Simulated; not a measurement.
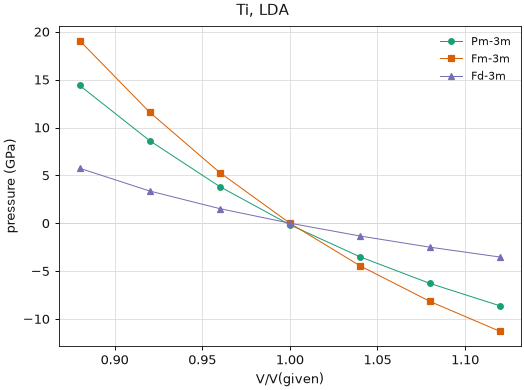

**Figure.** Pressure against V/V(given), with one curve for each structure, for Ti.

Settings that differ: Pm-3m: k mesh 14×14×14; Fm-3m: k mesh 15×15×15; Fd-3m: k mesh 11×11×11; V(given) differs: Pm-3m 16.70 Å³/atom, Fm-3m 16.06 Å³/atom, Fd-3m 19.26 Å³/atom.

The fitted equilibrium volumes, smallest first, are Fm-3m 16.02, Pm-3m 16.62, Fd-3m 19.05 Å³/atom. The fitted bulk moduli, smallest first, are Fd-3m 36, Pm-3m 93, Fm-3m 122 GPa. For Pm-3m, the pressure falls from 14.41 GPa at V/V(given) 0.88 to −8.63 GPa at 1.12, and changes sign near 1.00. For Fm-3m, the pressure falls from 19.09 GPa at V/V(given) 0.88 to −11.30 GPa at 1.12, and changes sign near 1.00. For Fd-3m, the pressure falls from 5.75 GPa at V/V(given) 0.88 to −3.53 GPa at 1.12, and changes sign near 1.00.

Computed with an electronic-structure code: plane-wave DFT, scalar-relativistic PAW made under PBE with cores redone for the functional, no dispersion; the given relaxed cell is scaled uniformly, energy at zero smearing counts from the unscaled cell, pressure at the given Fermi-Dirac smearing is positive in compression. Level: LDA, no spin polarisation.

wave cutoff 420 eV; smearing width 0.1 eV.

Input of one of the runs behind the figure:
```
crystal:
  lattice:
    - [0.0, 1.9753719491, 1.9753719491]
    - [1.9753719491, 0.0, 1.9753719491]
    - [1.9753719491, 1.9753719491, 0.0]
  atoms:
    - { symbol: Ti, position: [0.0, 0.0, 0.0] }
hamiltonian:
  xc: lda
  pseudopotentials:
    kind: paw
    paw:
      Ti: "pseudopotentials/Ti.paw"
basis:
  ecutwfc: 420
  fft_grid_basis: typed
kpoints:
  mp_grid: { grid: [15, 15, 15], shift: [0, 0, 0] }
magnetization:
  spin_polarized: false
scf:
  occupations: { method: fermi_dirac, width: 0.1 }
  lower_state_search: "off"
output:
  stress: true
```

Cost: 21 timed runs behind this took 0.75 to 1.5 s of wall time each (median 0.88 s), on 2 threads of Arm Neoverse V1 (where recorded). Some hosts were shared, so the times are rough. The program was a development build.
